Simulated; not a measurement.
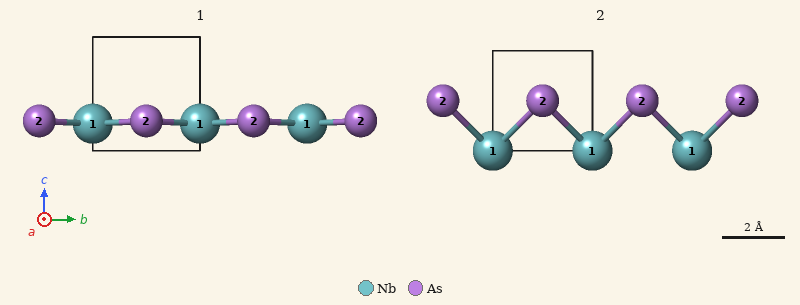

Two geometries of crystalline NbAs (a generated structure, set up in P4mm) (coarse preliminary run), drawn at one scale. One is the start of a relaxation, the other its converged end. A ball-and-stick model of the cell of the calculation, repeated 1 × 2 × 1 with one cell outlined, seen along the a axis.

These are results of an electronic-structure code, DFT PBE, scalar-relativistic, plane waves, PAW, not measurements. Settings: plane-wave cutoff 420 eV; k-point mesh 6 × 6 × 6; occupations gaussian; smearing width 0.1 eV; no spin polarisation; cell and atoms relaxed; force threshold 0.04 eV/Å; at most 70 steps.

Which one is relaxed?

Answer. Structure 2 is the relaxed one. After 11 accepted moves (12 points after the start) the energy has fallen by 842 meV per atom. The largest force component goes from 0.13 to 0.00014 eV/Å. Pressure: 9.73 GPa at the start and −0.01 GPa at the end. The SCF was repeated once at an unchanged geometry on a basis and grid sized afresh for the cell, which shifted the energy by 0.5 meV per atom at most. The largest moves relative to the cell, 0.77 Å, are those of Nb1 and As2. Nb1 goes along −c. Largest moves by element: Nb 0.77 Å, As 0.77 Å. The drawn cell changes as follows: a = b 3.459 → 3.216 Å (−7.0 %), c 3.669 → 3.225 Å (−12.1 %); the volume changes by −24.0 %. Among the contacts that change: Nb1–As2 4.337 → 2.788 Å, As2–As2 3.669 → 3.225 Å, Nb1–Nb1 3.669 → 3.225 Å, Nb1–As2 (another image) 2.447 → 2.788 Å. New near contacts form: Nb1–As2 (4.34 → 2.79 Å). Among the angles between lasting bonds that change: As2–Nb1–As2 175.9° → 109.3°, Nb1–As2–Nb1 175.9° → 109.3°, Nb1–As2–Nb1 89.9° → 70.5°. The space group (tolerance 0.01 Å) goes from P4mm (No. 99) to Pm-3m (No. 221). The run took 36 s on 1 thread of Arm Neoverse V2 (shared host), peak memory 0.34 GiB.
